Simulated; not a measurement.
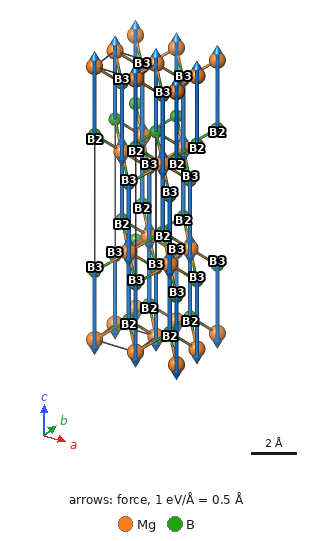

Starting geometry of crystalline MgB₂ (built on the cadmium chloride_166 type) (coarse preliminary run) with the computed forces as blue arrows. Style: ball-and-stick. Shown: the conventional cell (3 times the calculation's cell), repeated 2 × 2 × 1 with one cell outlined, slightly off an axis. Lengths and directions refer to the drawn axes.

Case: cadmium chloride type (R-3m, No. 166).

Computed with DFT PBE, scalar-relativistic, plane waves, PAW.

The input:
```yaml
crystal:
  lattice:
    - [1.4066681167, 0.8121402158, 4.2484975563]
    - [-1.4066681167, 0.8121402158, 4.2484975563]
    - [0.0, -1.6242804317, 4.2484975563]
  atoms:
    - { symbol: Mg, position: [0.0, 0.0, 0.0] }
    - { symbol: B, position: [0.75, 0.75, 0.75] }
    - { symbol: B, position: [0.25, 0.25, 0.25] }
basis:
  ecutwfc: 420
kpoints:
  mp_grid: { grid: [6, 6, 6] }
hamiltonian:
  xc: pbe
scf:
  occupations: { method: gaussian, width: 0.1 }
  lower_state_search: "off"
output:
  forces: true
  stress: true
  eigenvalues: true
relax:
  adjacent_minimum: "off"
  f_tol: 0.04
  max_steps: 70
  cell: { stress_tol: 0.4 }
```

Run as
```bash
dft run input.yaml --threads 1 --pin off --max-ram 2560MiB --backend cpu --events-out ev --progress --plain --runs-dir out
```

### Is this structure relaxed? If not, where do the atoms go?

It isn't relaxed: the largest force vector, on B atoms, is 7.83 eV/Å. The atoms end up moving mostly along the starting forces (cosine between the two patterns 1.00). The energy falls by 3007 meV per atom in 9 accepted moves (11 points after the start). Largest force component: 7.8 eV/Å at the start, 0.013 eV/Å at the end. The pressure goes from 70.60 to −0.03 GPa. The SCF was repeated twice at an unchanged geometry on a basis and grid sized afresh for the cell, which shifted the energy by 3.4 meV per atom at most. The largest moves relative to the cell, 0.89 Å, are those of B2 and B3. B3 goes along −c. Mg stays in place. The volume changes by +14.7 %, with a = b 2.813 → 3.039 Å (+8.0 %), c 12.745 → 12.522 Å (−1.8 %). Near-neighbour distances that change, for instance: Mg1–B2 3.186 → 2.238 Å, B2–B3 2.674 → 1.780 Å, Mg1–B2 (another image) 1.941 → 2.613 Å, Mg1–Mg1 2.813 → 3.039 Å. New near contacts form: B2–B3 (2.67 → 1.78 Å), Mg1–B2 (3.19 → 2.24 Å), Mg1–B3 (3.19 → 2.24 Å). Among the angles between lasting bonds that change: Mg1–B2–Mg1 92.9° → 71.1°, B2–Mg1–B3 87.1° → 108.9°, B2–Mg1–B2 92.9° → 71.1°. The space group stays R-3m (No. 166).

The PBE cell relaxation behind this (3 atoms in its input) took 14 s on one thread of Arm Neoverse V1, with a peak memory of 0.28 GiB. The host was shared with other jobs. The program was a development build.
